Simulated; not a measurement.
```xyz
5
Lattice="5.3045 0.0000 0.0000 -2.6523 4.5938 0.0000 0.0000 0.0000 4.2866" Properties=species:S:1:pos:R:3 pbc="T T T"
P     0.0000    3.0626    1.0333
P     2.6523    1.5313    3.2532
P     0.6849    1.1863    0.0000
P     3.9347    0.0000    0.0000
P    -1.9674    3.4076    0.0000
```

Space group P321; a structure generated by program, which may or may not match a known phase; computed without spin polarisation.

All numbers below come from an electronic-structure code, DFT PBE, scalar-relativistic, plane waves, PAW.

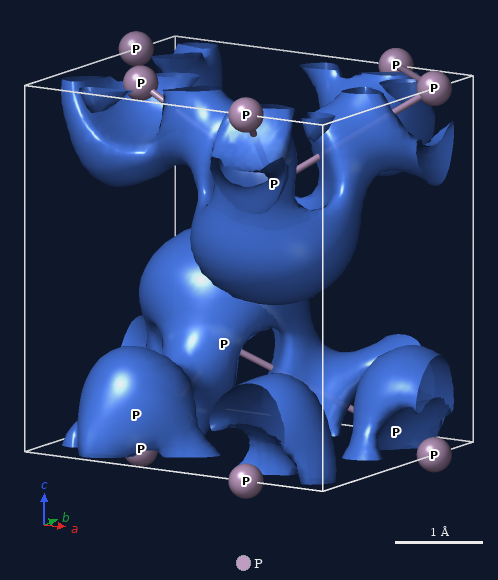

P. Isosurface of the electron localisation function at 0.75 (blue), seen slightly off an axis. Core shells and regions of very low density are left out. Sticks mark near contacts.

**What do the ELF domains correspond to?**

The surface consists of sheets that run through the cell in two directions, counted in one cell of 5 atoms. Regions shared between cells count once. There are no localised bonds or lone pairs at this value.

Values along some short contacts:
P–P (2.25 Å): the ELF peaks at about 0.85 between the atoms. P–P (2.37 Å): the ELF peaks at about 0.80 between the atoms.

The PBE single point behind this (5 atoms in its input) took 5.2 min on one thread of Intel Xeon at 2.5 GHz (Skylake/Cascade Lake), with a peak memory of 0.73 GiB. Launch command: `dft run input.yaml --threads 1 --pin off --max-ram 2560MiB --backend cpu --events-out ev --progress --plain --runs-dir out`. The host was shared, and the program was a development build.
